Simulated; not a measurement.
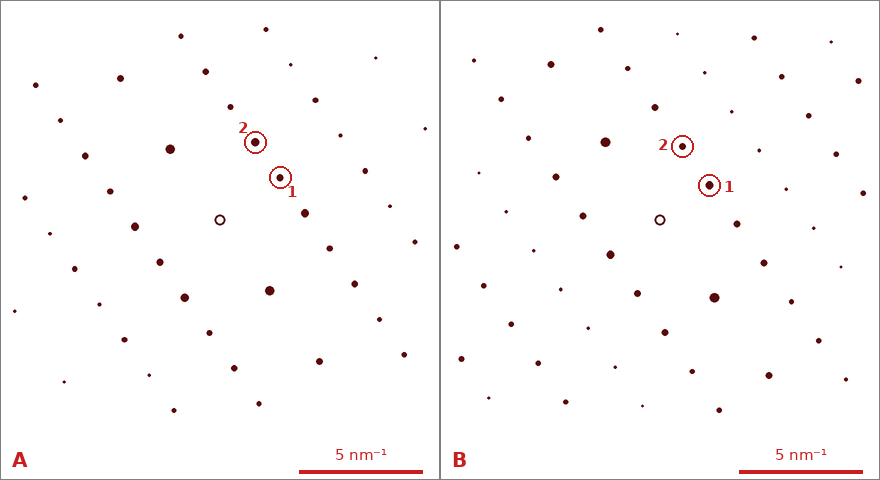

Kinematic electron diffraction patterns (300 kV, B = 0.5 Å², same scale) along [011] of the run's own cell, for the start and the end of one relaxation of BiTe with the program, DFT PBE, scalar-relativistic, plane waves, PAW. k mesh 8×8×6. The start is a generated model structure, and the relaxation ends in the nearest stationary point of its symmetry, not necessarily the ground state. Spot 1 is 0 -1 1 and spot 2 is 1 -1 1 in both.

Start structure:

```
Bi Te
1.0
     5.16601    0.00000    0.00000
     0.00000    5.16601    0.00000
     0.00000    0.00000    6.50961
Bi Te
2 2
Direct
  0.50000 0.00000 0.23680
  0.00000 0.50000 0.76320
  0.00000 0.00000 0.00000
  0.50000 0.50000 0.00000
```

Which pattern belongs to the start structure, and which to the relaxed one?

B is the start: its cell gives d(1) = 4.047 Å, d(2) = 3.186 Å and an angle of 38.1°. A is the relaxed structure, with d(1) = 3.337 Å (-17.5 %), d(2) = 2.876 Å (-9.7 %) and 30.5°.

Name reflections whose intensity changes strongly on relaxation.

1 -2 2 goes from 0.49 to 8.8 % of the strongest spot; 3 1 -1 goes from 6 to 20 % of the strongest spot; 1 1 -1 goes from 22 to 55 % of the strongest spot.

What did the relaxation do to the structure and the energy?

The volume changed by -23.6 % to 33.18 Å³ an atom; with the mean shift removed, the atoms moved by up to 0.41 Å relative to the cell; the space group stayed P4/nmm (No. 129); the free energy fell by 290 meV an atom. Relaxed cell: a = 5.671 Å, b = 5.671 Å, c = 4.127 Å, α = 90.00°, β = 90.00°, γ = 90.00°.

Cost: the PBE cell relaxation behind this (4 atoms in its input) took 5.2 min on 2 threads of Arm Neoverse V1, with a peak memory of 0.63 GiB. Command: `dft run input.yaml --threads 2 --pin off --max-ram 2662MiB --backend cpu --events-out ev --progress --plain --runs-dir out`. The host was shared, and the program was a development build.
